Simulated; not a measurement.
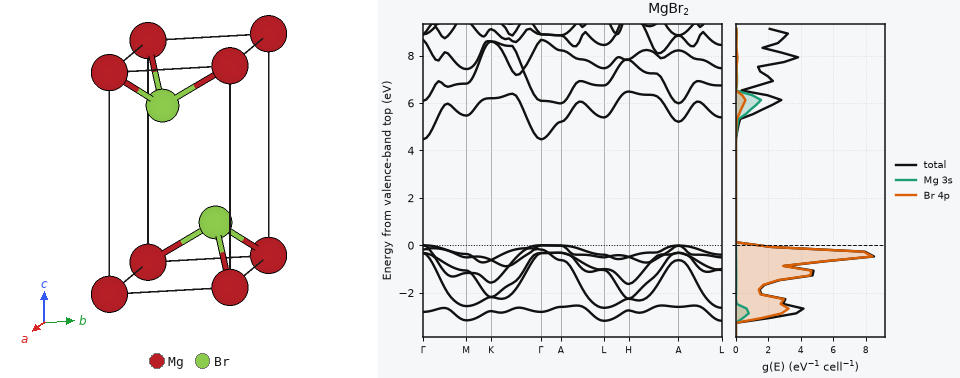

Band structure and density of states, beside the structure. Energies are counted from the top of the valence band. The path runs straight from each named point to the next. The partial curves are projected on atomic shells; they sum to less than the total at higher energies, where shells without a projector contribute.

System: MgBr₂, space group P-3m1 (No. 164), 3 atoms in the cell.

```yaml
crystal:
  lattice:
    - [3.88385, 0.00000, 0.00000]
    - [-1.94192, 3.36351, 0.00000]
    - [0.00000, 0.00000, 7.27108]
  atoms:
    - { symbol: Mg, position: [0.00000, 0.00000, 0.00000] }
    - { symbol: Br, position: [0.33333, 0.66667, 0.20718] }
    - { symbol: Br, position: [0.66667, 0.33333, 0.79282] }
```

DFT, PBE, all-electron LAPW, scalar-relativistic, no spin polarisation, 11×11×6 k mesh, Fermi-Dirac smearing of 0.05 eV.

What does the band structure say about the gap?

The material is gapped. The gap along this path is 4.47 eV and direct: both edges lie at Γ.

How much do the top valence band and the lowest conduction band disperse along the path?

The top valence band spans 0.6 eV and the lowest conduction band 2.0 eV.

Which states form the top of the valence band?

By projected weight, the top eV of the valence band is Br 4p almost alone.

Run time: the run behind this (3 atoms in its input) took 29 s on one thread of Intel Xeon 6975P-C (Granite Rapids), with a peak memory of 0.54 GiB. Command: `dft run input.yaml --threads 1 --pin off --max-ram 3072MiB --backend cpu --events-out ev --progress --plain --runs-dir out`. The host was shared, so the time is rough. The program was a development build.
